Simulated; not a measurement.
**Ta11N12: density, localisation and related maps**

The calculation's input:

```
crystal:
  lattice:
    - [-5.903742, -2.0e-06, -2.847309]
    - [2.951841, 5.112814, -2.847268]
    - [2.951841, -5.112819, -2.847281]
  atoms:
    - { symbol: Ta, position: [0.6617166601, 0.3356582931, 0.5008748992] }
    - { symbol: Ta, position: [0.3324296827, 0.9961867792, 0.1715946649] }
    - { symbol: Ta, position: [0.5008046836, 0.1667648619, 0.8316633881] }
    - { symbol: Ta, position: [0.0016448194, 0.1650908729, 0.3324987731] }
    - { symbol: Ta, position: [0.1797435599, 0.344870445, 0.011439925] }
    - { symbol: Ta, position: [0.8218617109, 0.986981031, 0.6535584171] }
    - { symbol: Ta, position: [0.6691756843, 0.8268349136, 0.0022334094] }
    - { symbol: Ta, position: [0.3398925297, 0.4975585892, 0.6627679397] }
    - { symbol: Ta, position: [0.1705402348, 0.8342987244, 0.4934183591] }
    - { symbol: Ta, position: [0.8310699721, 0.5050136535, 0.1641361693] }
    - { symbol: Ta, position: [0.9999647789, 0.6659235444, 0.8333390649] }
    - { symbol: "N", position: [0.0008123305, 0.5014937203, 0.4969463788] }
    - { symbol: "N", position: [0.6652399579, 0.1659255116, 0.1680732695] }
    - { symbol: "N", position: [0.8372139411, 0.3295101489, 0.8324981091] }
    - { symbol: "N", position: [0.3294689228, 0.3184361468, 0.3354005941] }
    - { symbol: "N", position: [0.8483016638, 0.837274904, 0.3295964402] }
    - { symbol: "N", position: [0.5037070643, 0.4945992655, 0.9850186953] }
    - { symbol: "N", position: [0.1643910475, 0.1659229714, 0.6689181218] }
    - { symbol: "N", position: [0.000802295, 0.0023404221, 0.9960839492] }
    - { symbol: "N", position: [0.6721440814, 0.6630260113, 0.6799823697] }
    - { symbol: "N", position: [0.4979006771, 0.0134077417, 0.5038370348] }
    - { symbol: "N", position: [0.1533098727, 0.6688223451, 0.1611648783] }
    - { symbol: "N", position: [0.3363696134, 0.8303622926, 0.8325023499] }
basis:
  ecutwfc: 420
kpoints:
  mp_grid: { grid: [6, 6, 6] }
hamiltonian:
  xc: pbe
scf:
  occupations: { method: gaussian, width: 0.1 }
  n_extra_bands: 11
output:
  forces: true
  stress: true
  eigenvalues: true
  populations: true
  dos:
    method: { smearing: { sigma: 0.1, scheme: gaussian } }
    projected: true
    de: 0.02
  write_density: true
  write_potential: true
  elf: true
  volumetric_format: npy
```

Command:

```sh
dft run input.yaml --threads 4 --pin off --max-ram 9216MiB --backend cpu --events-out ev --progress --plain --runs-dir out
```

Below, planes, directions and counts refer to the conventional cell (a = 10.23 Å, b = 10.23 Å, c = 8.54 Å, α = 90.00°, β = 90.00°, γ = 120.00°).

Space group R32 (the run itself found P1); a generated structure, not necessarily the stable one; computed without spin polarisation.

The calculation used an electronic-structure code, DFT PBE, scalar-relativistic, plane waves, PAW.

The density is the valence pseudo-density of a PAW calculation; it isn't the true density close to the nuclei.

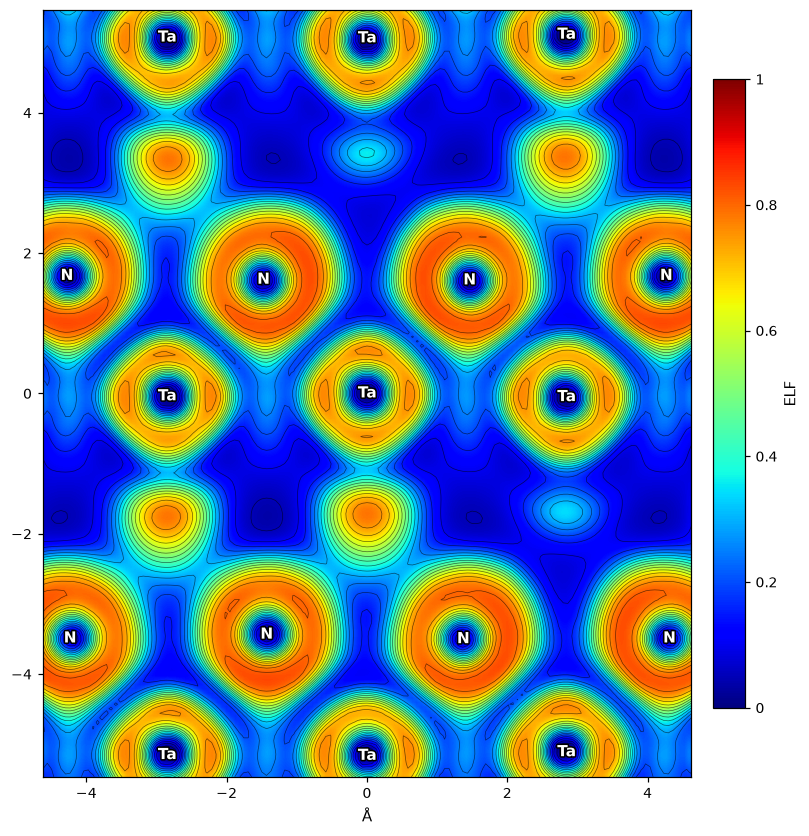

Figure 1. ELF on the (11̄0) plane of the conventional cell.

What do the fields say about this system?

Atoms in the plane: Ta and N.
Ta–N (2.18 Å): the ELF peaks at about 0.85 in the valence shell of N, 0.7 Å from its nucleus, and is about 0.20 at the midpoint: no shared electron pair shows on this line.
Ta–Ta (2.84 Å): the ELF is about 0.30 at the midpoint (no shared electron pair shows on this line).

Ta–N (2.24 Å): the ELF peaks at about 0.80 in the valence shell of N, 0.7 Å from its nucleus, and is about 0.20 at the midpoint (no localised pair shows between them).
The ELF has a maximum of about 0.80 in the space between the atoms, on no atom or two-centre bond.
The features right at Ta lie inside the PAW spheres, where the map follows smoothed inner orbitals and isn't to be read closely.

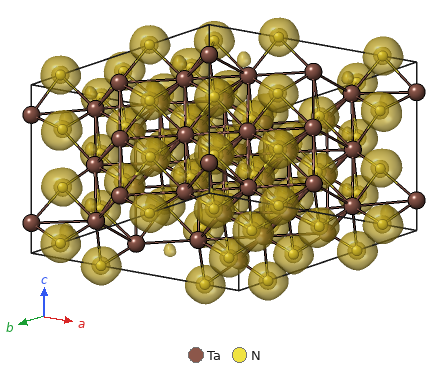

Figure 2. Isosurface of the electron localisation function at 0.65 (yellow), seen at an oblique angle. Core shells and regions of very low density are left out. Sticks mark near contacts.

Identify the bonds, lone pairs and shells in this picture.

At this value the surface marks out 36 regions wrapped around N (the valence shell of each) and 27 pockets between the atoms, centred on no nucleus (multi-centre or interstitial), counted in one cell of 69 atoms. Regions shared between cells count once.


Ta–N (2.16 Å): the ELF peaks at about 0.80 in the valence shell of N, 0.6 Å from its nucleus, and is about 0.25 at the midpoint (no shared electron pair shows on this line).

Does the calculation give a band gap?

It has no gap at the Fermi level in this calculation; for some compounds with open d or f shells that is a failure of the functional, or of the magnetic order tried, and not a property.

The PBE single point behind this (23 atoms in its input) took 56 s of wall time on 4 threads of AMD EPYC 9R45 (Zen 5), with a peak memory of 2.5 GiB. The host was shared with other jobs. The program was a development build.
